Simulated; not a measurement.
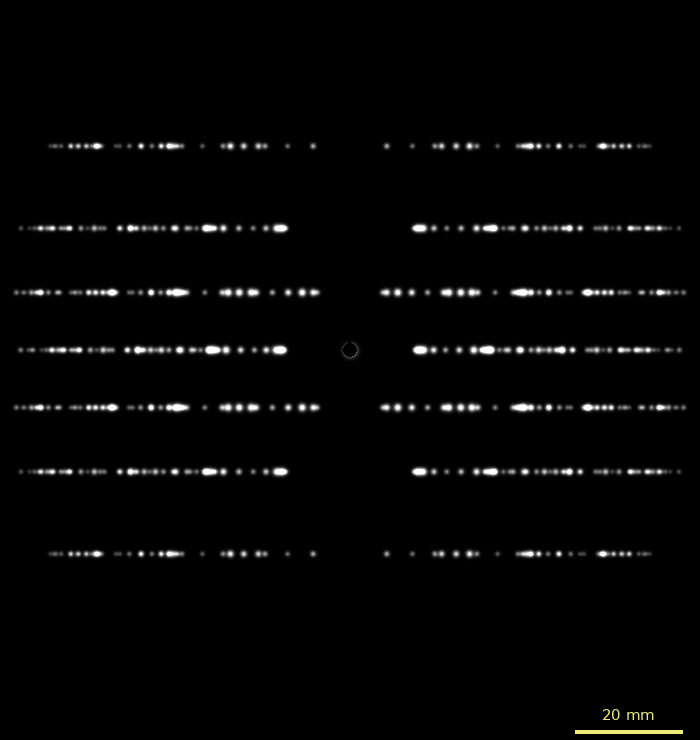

Simulated X-ray rotation photograph: Mo Kα radiation (λ = 0.7107 Å), cylindrical film of radius 57.3 mm unrolled, rotation axis vertical and normal to the beam, kinematic intensities without Lorentz or polarisation factors, the film spanning ±63° about the beam; spots down to d = 0.67 Å.

Question: What lattice repeat along the rotation axis do the layer lines give?

Answer: The first layer line lies 10.8 mm from the equator, so tan ν = 0.189, sin ν = 0.186 and the period is λ/sin ν = 3.83 Å. Further lines follow at 22.9, 38.4 mm.

The crystal is Na, space group P6_3/mmc (No. 194), a = 3.83 Å, c = 12.45 Å (hexagonal axes). Structure: the input geometry of an electronic-structure calculation (not necessarily at equilibrium); the starting structure was generated, so it need not be a known form of this composition.

Question: About which axis was it rotated?

Answer: About [100] (or an equivalent direction), whose length in the conventional cell is 3.829 Å.

Timing: the run behind this (4 atoms in its input) needed 1.6 s of wall time on 2 threads (processor not recorded). The program was a development build.
